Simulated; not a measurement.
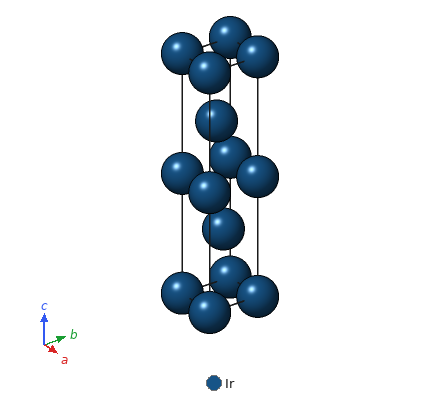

The structure; the drawing may span several cells.

Structure (in its standard cell), the end point of a relaxation with the program, DFT, PBE, plane waves (420 eV) with PAW, scalar-relativistic; the starting structure was generated, so it need not be a known form of this composition:

```cif
data_structure
_symmetry_space_group_name_H-M 'P 1'
_symmetry_Int_Tables_number 1
_cell_length_a 2.7395
_cell_length_b 2.7395
_cell_length_c 8.9496
_cell_angle_alpha 90.000
_cell_angle_beta 90.000
_cell_angle_gamma 120.000
_cell_volume 58.16
loop_
_atom_site_label
_atom_site_type_symbol
_atom_site_fract_x
_atom_site_fract_y
_atom_site_fract_z
_atom_site_occupancy
Ir1 Ir 0.00000 0.00000 0.00000 1
Ir2 Ir 0.00000 0.00000 0.50000 1
Ir3 Ir 0.33333 0.66667 0.25000 1
Ir4 Ir 0.66667 0.33333 0.75000 1
```

Q: What does the kinematic electron diffraction pattern along [101] look like at 80 kV (B = 0.8 Å²)?

A: The spots form a centred rectangular net whose two shortest vectors correspond to d = 2.37 Å and 2.29 Å, 61.1° apart. They are 0 1 0 and 1 0 -1. The pattern has symmetry 2mm. A glide plane extinguishes reflections such as 1 -2 -1, 1 1 -1; reflections such as 3 -3 -3, 3 0 -3 are allowed by the space group but vanish because the atoms sit on special positions; reflections such as 2 -1 -2 are allowed by the space group alone, but for these atoms absent or too weak to see.

Strongest reflections with d > 0.80 Å, one of each family (|F|² from tabulated Gaussian fits of the electron scattering factors, times a small damping for the curvature of the Ewald sphere):

```
    hkl  d (Å)  I (strongest = 100)
 1 0 -1  2.293                  100
 2 0 -2  1.147                   65
  0 1 0  2.372                   35
 2 1 -2  0.879                   27
 1 2 -1  0.892                   10
3 -1 -3  0.859                    8
```

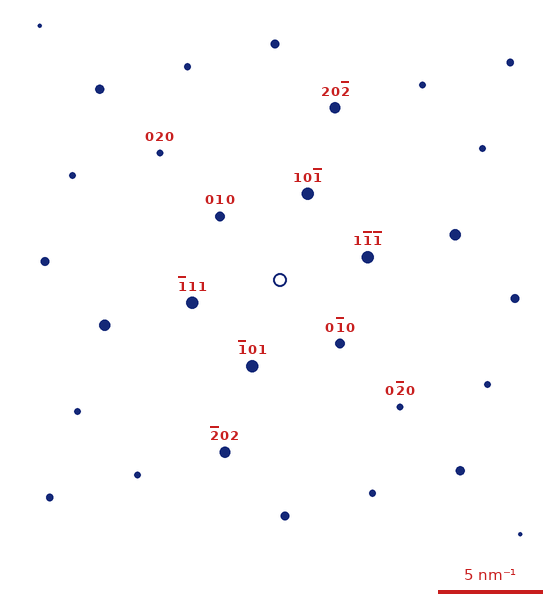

Calculated pattern, seen from the source side with [101] pointing towards the source.

The PBE relaxation behind this (4 atoms in its input) took 43 s (wall time) on one thread of Intel Xeon Platinum 8259CL (Skylake/Cascade Lake). The command was `dft run input.yaml --threads 1 --pin off --max-ram 3584MiB --backend cpu --events-out ev --progress --plain --runs-dir out`. The host was shared with other jobs. The program was a development build.
